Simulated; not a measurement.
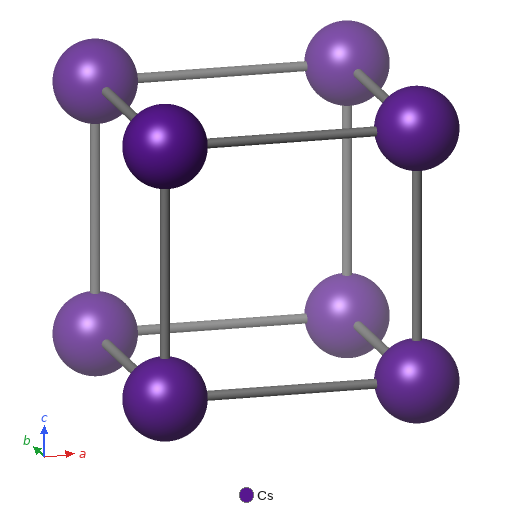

System: Cs, space group Pm-3m (No. 221). The picture shows the conventional cell.

Starting cell:
```xyz
1
Lattice="5.2289 0.0000 0.0000 0.0000 5.2289 0.0000 0.0000 0.0000 5.2289" Properties=species:S:1:pos:R:3 pbc="T T T"
Cs    0.0000    0.0000    0.0000
```

Input of one of the runs behind the figure:
```
crystal:
  lattice:
    - [5.1582542187, 0.0, 0.0]
    - [0.0, 5.1582542187, 0.0]
    - [0.0, 0.0, 5.1582542187]
  atoms:
    - { symbol: Cs, position: [0.0, 0.0, 0.0] }
hamiltonian:
  xc: rpbe
  pseudopotentials:
    kind: paw
    paw:
      Cs: "pseudopotentials/Cs.paw"
basis:
  ecutwfc: 420
  fft_grid_basis: typed
kpoints:
  mp_grid: { grid: [7, 7, 7], shift: [0, 0, 0] }
magnetization:
  spin_polarized: false
scf:
  occupations: { method: fermi_dirac, width: 0.1 }
  lower_state_search: "off"
output:
  stress: true
```

Command:
```bash
dft run input.yaml --threads 2 --pin off --max-ram 5120MiB --backend cpu --events-out ev --progress --plain --runs-dir out
```

How it was computed, with an electronic-structure code: plane-wave DFT, scalar-relativistic PAW made under PBE with cores redone for the functional, no dispersion; the given relaxed cell is scaled uniformly, energy at zero smearing counts from the unscaled cell, pressure at the given Fermi-Dirac smearing is positive in compression. Level: RPBE, no spin polarisation.

- wave cutoff: 420 eV
- smearing width: 0.1 eV
- k mesh: 7×7×7

V(given) is 142.97 Å³/atom.

Predict the energy change per atom and pressure against V/V(given). The V/V(given) takes the values 0.88, 0.92, 0.96, 1.00, 1.04, 1.08, 1.12.

A third-order Birch–Murnaghan fit gives V0 = 144.27 Å³/atom, B0 = 1.3 GPa and B′ = 3.8. The energy change per atom is 11.86 meV at V/V(given) 0.88 and 5.92 meV at 1.12; the lowest computed point is at V/V(given) 1.00 (0.00 meV). The pressure falls from 0.22 GPa at V/V(given) 0.88 to −0.11 GPa at 1.12, and changes sign near 1.01.

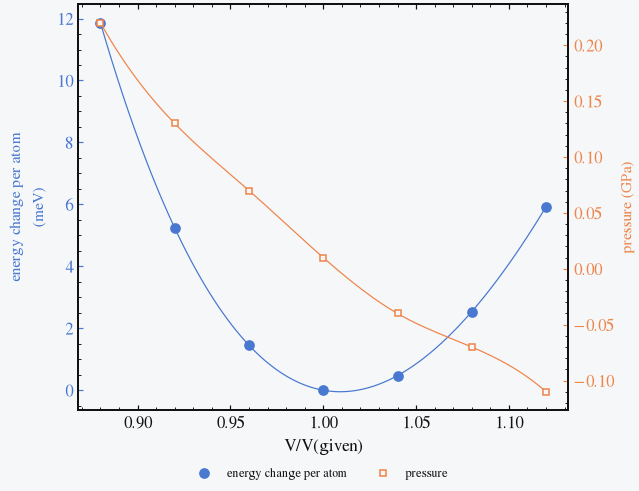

Run times: 7 timed runs behind this (RPBE equation of state) took 0.73 to 1.2 s of wall time each (median 0.75 s), on 2 threads of Arm Neoverse V2. The hosts were shared, and the program was a development build.
